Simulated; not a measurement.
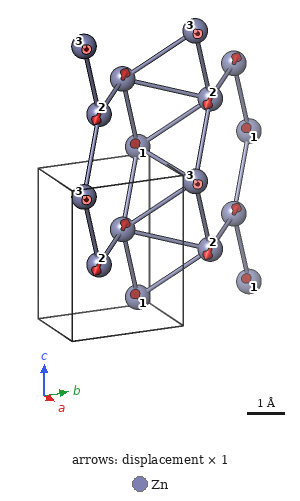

This is a relaxation of a crystal of Zn (built on the alpha-gallium_64 type) (coarse preliminary run). The starting structure is drawn; red arrows show the displacements (the part carried along by the change of the cell is left out), at their true length.

A ball-and-stick model of the cell of the calculation, repeated 1 × 2 × 2 with one cell outlined, seen slightly off an axis.

Case: alpha-gallium type (Cmce, No. 64).

Computed with DFT PBEsol, scalar-relativistic, plane waves, PAW. Settings: plane-wave cutoff 420 eV; k-point mesh 6 × 6 × 4; occupations gaussian; smearing width 0.1 eV; no spin polarisation; cell and atoms relaxed; force threshold 0.04 eV/Å; at most 70 steps.

What happened in the run?

Answer. After 19 accepted moves (26 points after the start) the energy has fallen by 1.067 eV per cell of the calculation. Largest force component: 0.8 eV/Å at the start, 0.00013 eV/Å at the end. The pressure goes from 6.90 to −0.06 GPa. The line search rejected the trial steps at points 10, 12, 17, 21, 24 of the run, counted from 0. At 2 points the geometry stayed and the basis and grid were re-selected for the new cell (energy shift of 61.1 meV per cell of the calculation at most each time). The largest moves relative to the cell, 0.54 Å, are those of Zn atoms. The volume changes by −9.7 %, with a = b 4.156 → 3.321 Å (−20.1 %), c 4.229 → 5.258 Å (+24.3 %), γ 118.9° → 95.5°. Among the contacts that change: Zn–Zn 5.019 → 2.787 Å, Zn–Zn 3.862 → 2.787 Å, Zn–Zn 2.282 → 2.787 Å, Zn–Zn 2.534 → 2.629 Å. The space group (tolerance 0.01 Å) goes from Cmce (No. 64) to Fmmm (No. 69).

Limits of the set-up: the k-point mesh may be coarse for a cell with partly filled bands.

Run time: the PBEsol cell relaxation behind this (4 atoms in its input) needed 2.4 min (wall time) on one thread (processor not recorded). The program was a development build.
